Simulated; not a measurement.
Start from this file.

```
CELL_PARAMETERS angstrom
4.50184 0.00000 0.00000
0.00000 4.50184 0.00000
0.00000 0.00000 6.36657
ATOMIC_POSITIONS crystal
Th 0.00000 0.00000 0.51257
Sb 0.00000 0.00000 0.00000
Th 0.50000 0.50000 0.01257
Sb 0.50000 0.50000 0.50000
```

Say what kind of structure these coordinates give.

Answer. The solid is ThSb. The structure has I4mm (No. 107) symmetry and a body-centred tetragonal lattice. One cell contains 2 Th, 2 Sb, 4 atoms in all. Around each Th lie six Sb in an octahedral arrangement at 3.10 to 3.26 Å. Each Sb atom is coordinated by six Th in an octahedral arrangement at 3.10 to 3.26 Å. The bonds build a three-dimensional framework.

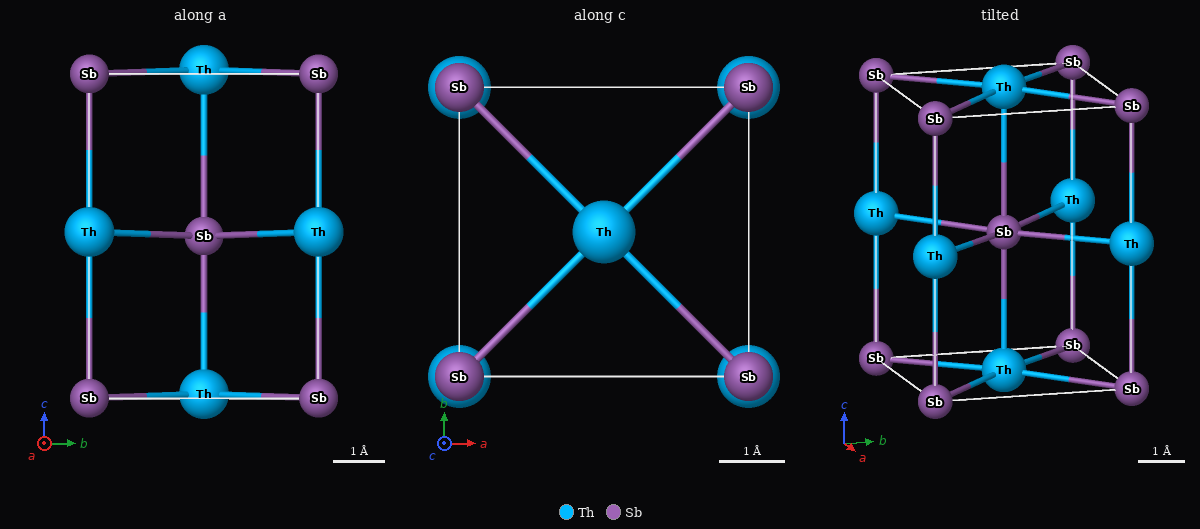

Shown here is a ball-and-stick view of the crystal, taken along the a axis, along the c axis and slightly off an axis. Atoms at the boundary of the conventional unit cell (the box) are drawn once for each face, edge or corner they touch. Colours: thorium blue, antimony purple.

The model was built from a structure type known for this compound. The cell was then strained or its atoms displaced on purpose. It was run through an electronic-structure code as a DFT input.

Run time: a run of the PBE single point with spin-orbit coupling behind this (2 atoms in its input) took 23 s of wall time on 4 threads of Arm Neoverse V2, with a peak memory of 0.91 GiB. Command: `dft run input.yaml --threads 4 --pin off --max-ram 8192MiB --backend cpu --events-out ev --progress --plain --runs-dir out`. The host was shared, so the time is rough. The program was a development build.
